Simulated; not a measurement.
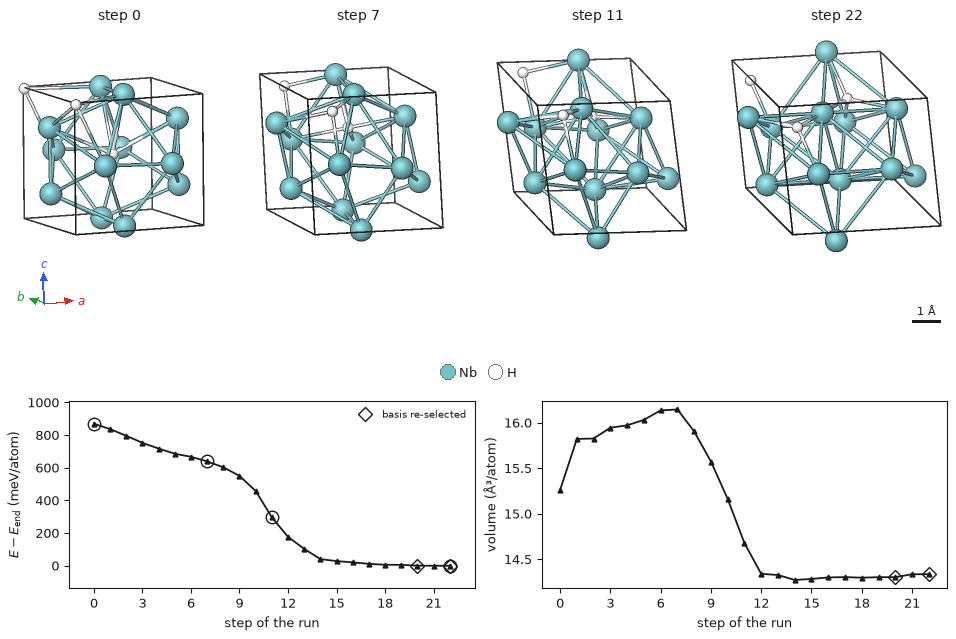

Frames of a relaxation of solid Nb$_{3}$H (built on the A15_223 type) (coarse preliminary run), marked on the history of the run. A ball-and-stick model of the cell of the calculation, seen slightly off an axis.

Case: A15 type (Pm-3n, No. 223); cell x1, atoms moved at random (sigma 0.05 Å) and cell strained at random (1.5 %), then relaxed without symmetry.

Method: DFT PBE, scalar-relativistic, plane waves, PAW. (plane-wave cutoff 420 eV; k-point mesh 6 × 6 × 6; occupations gaussian; smearing width 0.1 eV; no spin polarisation; cell and atoms relaxed; force threshold 0.015 eV/Å; at most 120 steps)

Q: Describe the path.

A: Over 20 accepted moves (22 points after the start) the energy falls by 870 meV per atom. The largest force component goes from 1.2 to 0.0081 eV/Å. Pressure: 3.31 GPa at the start and 0.04 GPa at the end. The SCF was repeated twice at an unchanged geometry on a basis and grid sized afresh for the cell, which shifted the energy by 5.0 meV per atom at most. An H atom moves most relative to the cell: 1.73 Å roughly along [1 1 3]. Largest moves by element: H 1.73 Å, Nb 1.10 Å. Cell: a 5.042 → 5.865 Å (+16.3 %), b 4.988 → 4.743 Å (−4.9 %), c 4.858 → 4.751 Å (−2.2 %), α 88.6° → 60.2°, β 88.8° → 90.1°, γ 91.2° → 90.1°. Volume −6.1 %. Near-neighbour distances that change, for instance: Nb–Nb 5.565 → 2.963 Å, Nb–Nb 5.414 → 2.876 Å, H–Nb 2.734 → 4.568 Å, Nb–Nb 4.599 → 2.879 Å. New near contacts form: H–Nb (2.81 → 1.91 Å), Nb–Nb (4.44 → 2.88 Å), Nb–Nb (4.49 → 3.00 Å), Nb–Nb (4.59 → 2.90 Å). Within 0.06 Å the space group is P1 at the start and C2/c at the end; at a tighter tolerance it can be lower. Energy changes below include the shifts from bases selected anew. From step 0 to 7: an H atom moves most (1.16 Å), volume +5.8 %, energy −231 meV per atom. From step 7 to 11: a Nb atom moves most (0.45 Å), volume −9.1 %, energy −342 meV per atom. From step 11 to 22: an H atom moves most (0.66 Å), volume −2.3 %, energy −297 meV per atom.

```tsv
step	E − E(0), meV/atom	largest force component, eV/Å	pressure, GPa	volume, Å³/atom	note
0	0.00	1.1664	3.31	15.261	
1	-33.25	0.5122	-1.61	15.823	
2	-73.87	0.6583	-1.01	15.827	
3	-117.38	0.6439	-0.82	15.946	
4	-152.27	0.5153	0.71	15.972	
5	-183.95	0.3731	1.35	16.032	
6	-202.69	0.3669	1.19	16.136	
7	-230.81	0.3552	-0.12	16.146	
8	-267.04	0.6078	-0.37	15.905	
9	-319.65	0.8350	0.02	15.574	
10	-411.78	1.4763	0.39	15.163	
11	-573.24	1.6669	1.17	14.677	
12	-692.94	1.2838	1.90	14.341	
13	-766.52	0.6615	0.27	14.328	
14	-829.53	0.2926	0.12	14.274	
15	-841.54	0.1965	-0.01	14.285	
16	-849.27	0.2793	-0.11	14.301	
17	-858.38	0.1963	-0.06	14.305	
18	-864.16	0.0234	0.03	14.299	
19	-864.56	0.0080	-0.03	14.304	
20	-869.58	0.0099	0.47	14.304	same geometry, new basis
21	-870.02	0.0081	0.04	14.337	
22	-870.04	0.0081	0.04	14.337	same geometry, new basis
```

Limits of the set-up: without a dispersion correction the spacing of layers or molecules that only dispersion holds together is unreliable.

Timing: the PBE cell relaxation behind this (8 atoms in its input) took 10 min of wall time on one thread of Intel Xeon 6975P-C (Granite Rapids), with a peak memory of 0.8 GiB. The command was `dft run input.yaml --threads 1 --pin off --max-ram 2560MiB --backend cpu --events-out ev --progress --plain --runs-dir out`. The host was shared, and the program was a development build.
